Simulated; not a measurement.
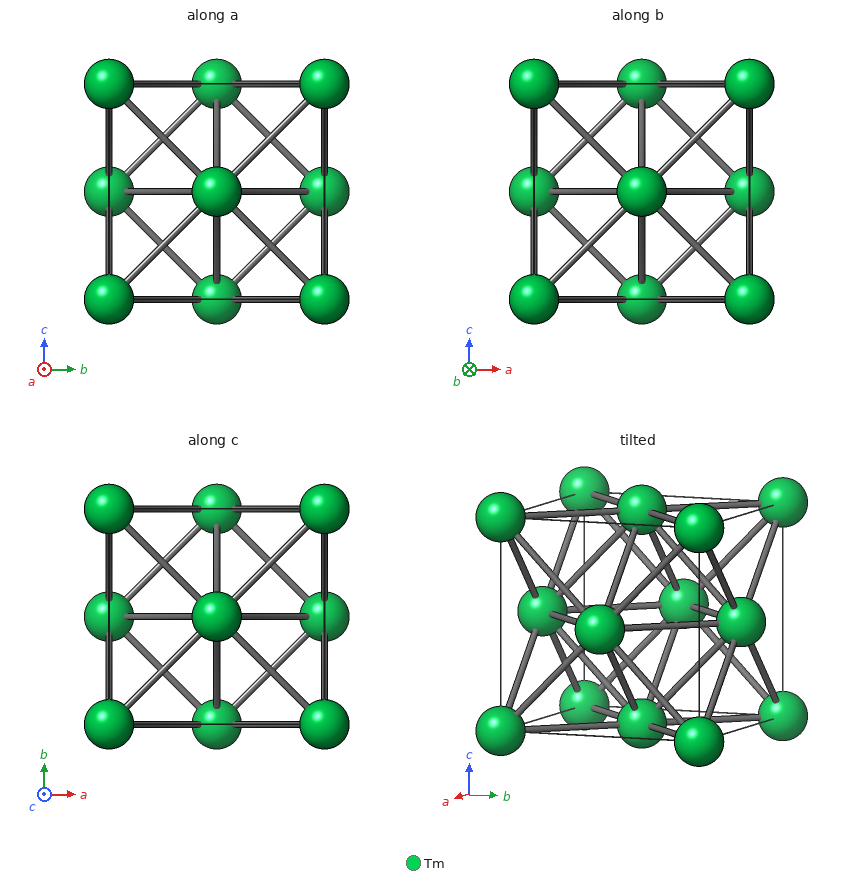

A ball-and-stick rendering, viewed along the a axis, along the b axis, along the c axis and slightly off an axis. Lines trace the edges of the conventional unit cell.

Lattice parameters: a = 5.195 Å, b = 5.195 Å, c = 5.195 Å, α = 90.00°, β = 90.00°, γ = 90.00°. Put a along x and b in the xy plane.

Express the structure as a POSCAR file.

Answer.
```
Tm
1.0
     5.195    0.000    0.000
     0.000    5.195    0.000
     0.000    0.000    5.195
Tm
4
Direct
  0.0000 0.0000 0.0000
  0.0000 0.5000 0.5000
  0.5000 0.0000 0.5000
  0.5000 0.5000 0.0000
```

The initial geometry was a structure type filled with this element by a generator (whether the element takes this form wasn't checked). The picture shows the end point of a geometry optimisation with DFT, PBE, PAW with the program's default frozen-core files, scalar-relativistic.

Run time: the run behind this took 90 s of wall time on one thread (processor not recorded). The program was a development build.
